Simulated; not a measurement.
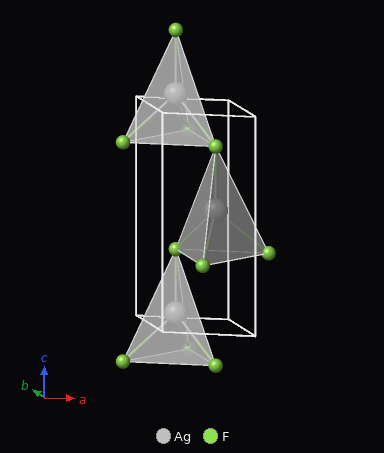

Crystal structure, polyhedral style, seen slightly off an axis. One conventional unit cell is framed, with atoms on its boundary repeated. A few atoms beyond the faces are included.

AgF, space group P6_3mc (No. 186), a = 3.086 Å, b = 3.086 Å, c = 7.209 Å, α = 90.00°, β = 90.00°, γ = 120.00°. The structure comes from a structure type filled with these elements by a generator (whether the compound takes this form wasn't checked). The cell was then strained or its atoms displaced on purpose. An electronic-structure calculation with the program was run on it.

This one geometry was computed with an electronic-structure code (DFT, plane waves, PAW) at three levels of theory: PBE, r2SCAN and HSE06. It was relaxed with r2SCAN and then strained.

### Which level gives the highest pressure at this volume, and what does that say about its equilibrium volume?

Highest: PBE (8.8 GPa), which points to the largest equilibrium volume. Lowest, with the smallest volume: r2SCAN (4.8 GPa). Levels within 0.5 GPa of each other can't be told apart.

### How does the band gap change with the level of theory?

PBE: a gap of 0.39 eV, indirect; r2SCAN: a gap of 0.74 eV, indirect; HSE06: a gap of 1.87 eV, indirect.

### Collect the results in a table.

| level | cutoff (eV) | k-mesh of the run's cell | gap (eV) | pressure (GPa) |
| --- | --- | --- | --- | --- |
| PBE | 420 | 12×12×4 | 0.39 | 8.8 |
| r2SCAN | 500 | 12×12×4 | 0.74 | 4.8 |
| HSE06 | 420 | 6×6×2 | 1.87 | 7.6 |

Gaps are taken on the k-mesh, the band path or extra points of each run.

Wall times with 4 atoms in the input: PBE single point, 3.1 s; r2SCAN single point, 6.1 s; HSE06 single point, 28 s. They ran on 4 threads (processor not recorded). The times give a sense of scale, and aren't a controlled comparison. The program was a development build.
